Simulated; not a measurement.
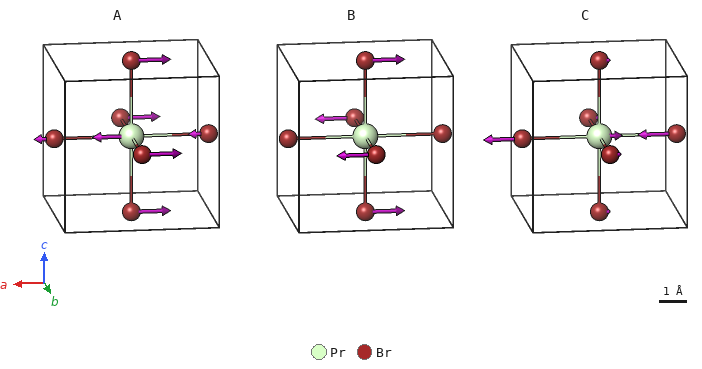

Modes of a crystal of PrBr3 (a generated structure), space group Pm-3m (No. 221), at the zone centre (one member of each degenerate set). The purple arrows give the relative displacements of the atoms. A ball-and-stick model of the cell of the calculation, seen from a free direction.

Theory: DFT PBE, scalar-relativistic, plane waves, PAW; 4f electrons in the core of a trivalent norm-conserving potential.

Frequencies are those without the non-analytic (LO–TO) term.

Question: Give the symmetry species and the selection rules of each.

Answer: A is T₁u, infrared-active by symmetry (34 cm⁻¹). B is T₂u, silent by symmetry (neither infrared- nor Raman-active) (24 cm⁻¹). C is T₁u, infrared-active by symmetry (139 cm⁻¹). The crystal has a centre of inversion, so no mode is both.

Cost: the PBE phonon run behind this took 2.7 min (wall time) on one thread of Intel Xeon at 2.7 GHz, with a peak memory of 1.4 GiB. The host was shared with other jobs. The program was a development build.
